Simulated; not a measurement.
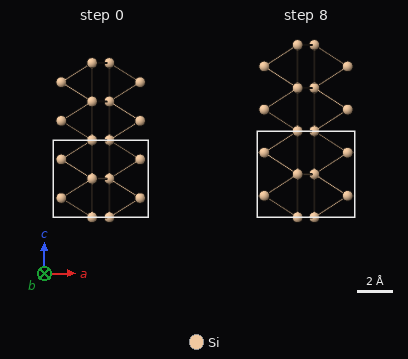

The structure of solid Si (a generated structure, set up in Pbcm) (coarse preliminary run) before (left) and after (right) a relaxation, at one scale.

A ball-and-stick model of the cell of the calculation, repeated 1 × 1 × 2 with one cell outlined, seen along the b axis.

Computed with an electronic-structure code, DFT PBE, scalar-relativistic, plane waves, PAW.

Input
```yaml
crystal:
  lattice:
    - [5.54439596, 0.0, 0.0]
    - [0.0, 4.26802479, 0.0]
    - [0.0, 0.0, 4.5226429]
  atoms:
    - { symbol: Si, position: [0.40861372, 0.25, 0.0] }
    - { symbol: Si, position: [0.59138628, 0.75, 0.5] }
    - { symbol: Si, position: [0.59138628, 0.75, 0.0] }
    - { symbol: Si, position: [0.40861372, 0.25, 0.5] }
    - { symbol: Si, position: [0.91606918, 0.50968414, 0.25] }
    - { symbol: Si, position: [0.08393082, 0.49031586, 0.75] }
    - { symbol: Si, position: [0.08393082, 0.00968414, 0.25] }
    - { symbol: Si, position: [0.91606918, 0.99031586, 0.75] }
basis:
  ecutwfc: 420
kpoints:
  mp_grid: { grid: [4, 4, 4] }
hamiltonian:
  xc: pbe
scf:
  occupations: { method: gaussian, width: 0.1 }
  lower_state_search: "off"
output:
  forces: true
  stress: true
  eigenvalues: true
relax:
  adjacent_minimum: "off"
  f_tol: 0.04
  max_steps: 70
  cell: { stress_tol: 0.4 }
```

Launched with:
```bash
dft run input.yaml --threads 1 --pin off --max-ram 2560MiB --backend cpu --events-out ev --progress --plain --runs-dir out
```

> What changed between the two?

The largest moves relative to the cell, 0.088 Å, are those of Si5, Si6, Si7 and Si8. Si8 goes along [3 −2 0]. The volume changes by +23.1 %, with a 5.544 → 5.690 Å (+2.6 %), b 4.268 → 4.584 Å (+7.4 %), c 4.523 → 5.051 Å (+11.7 %). Near-neighbour distances that change, for instance: Si1–Si4 2.261 → 2.525 Å, Si5–Si6 2.447 → 2.657 Å, Si1–Si6 2.360 → 2.553 Å, Si1–Si3 2.362 → 2.493 Å. Bond angles that change, for instance: Si7–Si8–Si7 135.1° → 143.8°, Si6–Si8–Si6 132.9° → 141.3°, Si6–Si8–Si7 83.0° → 87.9°. The space group stays Pbcm (No. 57). After 6 accepted moves (8 points after the start) the energy has fallen by 309 meV per atom. The largest force component goes from 0.76 to 0.0072 eV/Å. The pressure goes from 32.86 to 0.13 GPa. The line search rejected the trial step at point 5 of the run, counted from 0. The SCF was repeated once at an unchanged geometry on a basis and grid sized afresh for the cell, which shifted the energy by 2.1 meV per atom at most.

Run time: the PBE cell relaxation behind this (8 atoms in its input) needed 31 s of wall time on one thread of Arm Neoverse V2, with a peak memory of 0.37 GiB. The host was shared with other jobs. The program was a development build.
